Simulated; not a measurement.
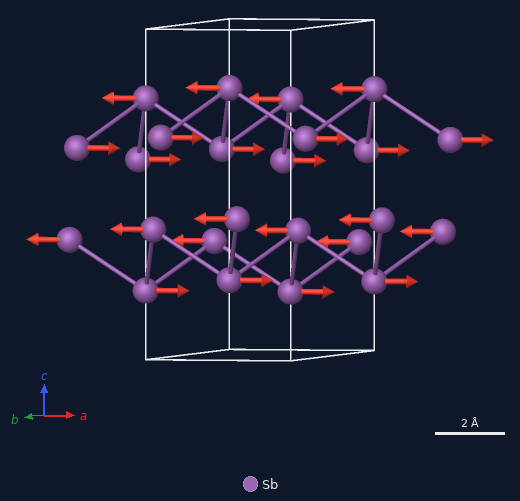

Normal modes of solid Sb (a generated structure), at the zone centre. The optical levels lie at 34 (×2), 42, 142 (×2), 151 (×2), 174, 178 cm⁻¹. One mode is drawn. The red arrows give the relative displacements of the atoms. Style: ball-and-stick. Shown: the cell of the calculation, from a free direction.

The calculation used DFT PBE, scalar-relativistic, plane waves, PAW. Set-up: plane-wave cutoff 420 eV; k-point mesh 12 × 12 × 6; occupations fermi dirac; smearing width 0.15 eV; no spin polarisation.

The frequencies depend somewhat on the k-mesh and the smearing.

Which of these frequencies is the drawn mode's?

The level at 142 cm⁻¹. This is the E_g mode (doubly degenerate; one member of the set is drawn), optical level 3 of 6, counted from below, Raman-active by symmetry. All motion is along a; atoms of one kind move against one another, with no net shift of any sublattice.

Cost: the PBE phonon run behind this took 30 min of wall time on one thread of Intel Xeon 6975P-C (Granite Rapids), with a peak memory of 2.4 GiB. The host was shared, and the program was a development build.
